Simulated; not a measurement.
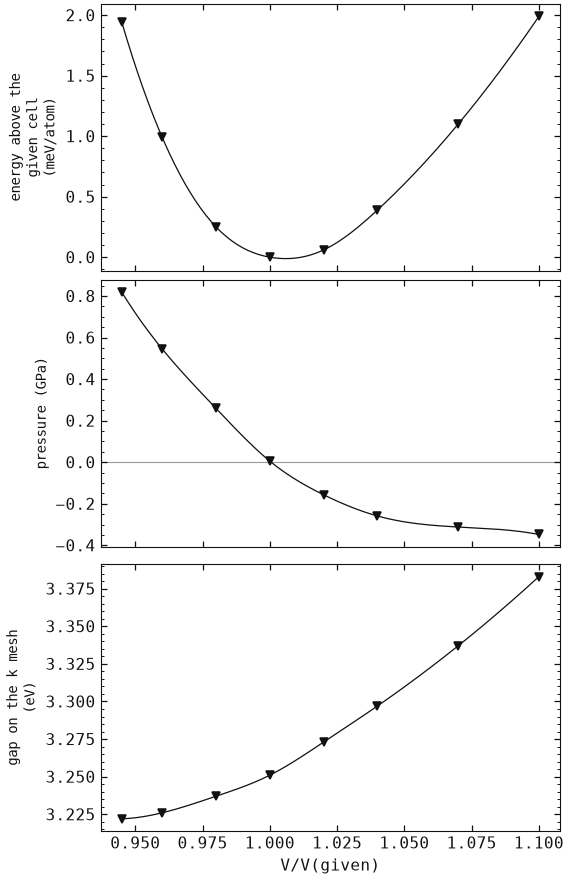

Caption: Energy above the given cell, pressure and gap on the k mesh against V/V(given) for SnF₄, space group I4/mmm (No. 139) (cell built by us, not taken from a database).

V(given) is 15.17 Å³/atom.

The energy above the given cell is 1.94 meV/atom at V/V(given) 0.945 and 1.99 meV/atom at 1.100; the lowest computed point is at V/V(given) 1.000 (0.00 meV/atom). The pressure falls from 0.818 GPa at V/V(given) 0.945 to −0.348 GPa at 1.100, and changes sign near 1.001. The gap on the k mesh stays open and runs from 3.222 eV at V/V(given) 0.945 to 3.383 eV at 1.100.

How it was computed, with an electronic-structure code: plane-wave density functional theory, PAW datasets, Gaussian smearing 0.05 eV: equation of state, the given cell scaled in volume with shape and atoms relaxed at each volume (as far as symmetry leaves them free). Level: PBE, no spin polarisation.

PAW set soft_2; wave cutoff 420 eV; k mesh 10×10×10; symmetry use detected.

Starting cell:
```cif
data_structure
_symmetry_space_group_name_H-M 'P 1'
_symmetry_Int_Tables_number 1
_cell_length_a 5.2767
_cell_length_b 5.2767
_cell_length_c 5.2767
_cell_angle_alpha 133.560
_cell_angle_beta 133.560
_cell_angle_gamma 67.777
_cell_volume 75.84
loop_
_atom_site_label
_atom_site_type_symbol
_atom_site_fract_x
_atom_site_fract_y
_atom_site_fract_z
_atom_site_occupancy
Sn1 Sn 0.00000 0.00000 0.00000 1
F1 F 0.50000 0.00000 0.50000 1
F2 F 0.00000 0.50000 0.50000 1
F3 F 0.21674 0.21674 0.00000 1
F4 F 0.78326 0.78326 0.00000 1
```

Keep in mind: no fit given, since scatter or the place of the minimum failed its tests.

Wall times with 5 atoms in the input, where recorded: PBE fixed-volume relaxation (7 runs), 6.9 to 14 s each; PBE single point, 14 s. They ran on 4 threads of Intel Xeon 6975P-C (Granite Rapids). Launch command: `dft run input.yaml --threads 4 --pin off --max-ram 7168MiB --backend cpu --events-out ev --progress --plain --runs-dir out`. The times give a sense of scale, and aren't a controlled comparison. The hosts were shared, and the program was a development build.
